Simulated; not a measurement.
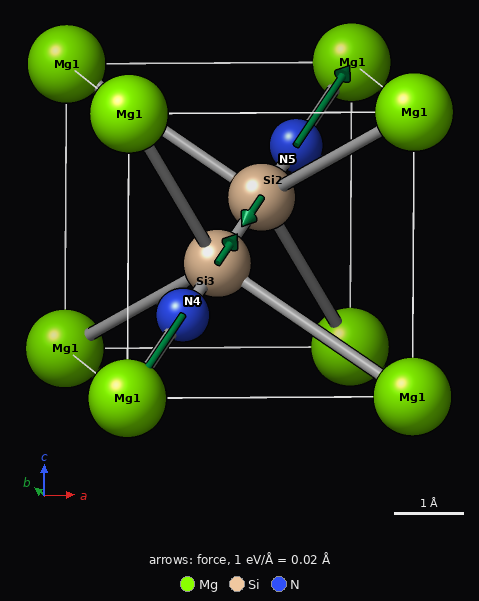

Starting geometry of a crystal of MgSi$_{2}$N$_{2}$ (a generated structure, set up in R-3m) (coarse preliminary run) with the computed forces as green arrows. A ball-and-stick model of the cell of the calculation, seen slightly off an axis.

The calculation used an electronic-structure code, DFT PBE, scalar-relativistic, plane waves, PAW. (plane-wave cutoff 420 eV; k-point mesh 6 × 6 × 6; occupations gaussian; smearing width 0.1 eV; no spin polarisation; cell and atoms relaxed; force threshold 0.04 eV/Å; at most 70 steps)

### What follows when this structure is relaxed?

It isn't relaxed: the largest force vector, on N atoms, is 86.02 eV/Å. The final displacements follow the starting forces only in part (cosine between the two patterns 0.41). Over 17 accepted moves (19 points after the start) the energy falls by 9058 meV per atom. The largest force component goes from 86 to 0.021 eV/Å. The pressure goes from 205.40 to 0.33 GPa. The SCF was repeated twice at an unchanged geometry on a basis and grid sized afresh for the cell, which shifted the energy by 128 meV per atom at most. The largest moves relative to the cell, 0.60 Å, are those of Si2, Si3, N4 and N5. N4 goes along [−1 −1 −1]. By element the largest moves are N 0.60 Å, Si 0.60 Å. Mg stays in place. The drawn cell changes as follows: a = b = c 4.240 → 4.841 Å (+14.2 %), α 91.5° → 75.0°, β 91.5° → 75.0°, γ 91.5° → 75.0°; the volume changes by +36.1 %. Among the contacts that change: Si2–N4 2.507 → 4.822 Å, Si2–Si3 1.406 → 3.229 Å, Mg1–Si2 2.869 → 3.550 Å, Si2–N5 1.101 → 1.594 Å. Near contacts open: Si2–Si3 (1.41 → 3.23 Å). The space group stays R-3m (No. 166). The run took 2.1 min on 1 thread of AMD EPYC (Zen 3), with other jobs on the host, peak memory 0.41 GiB.
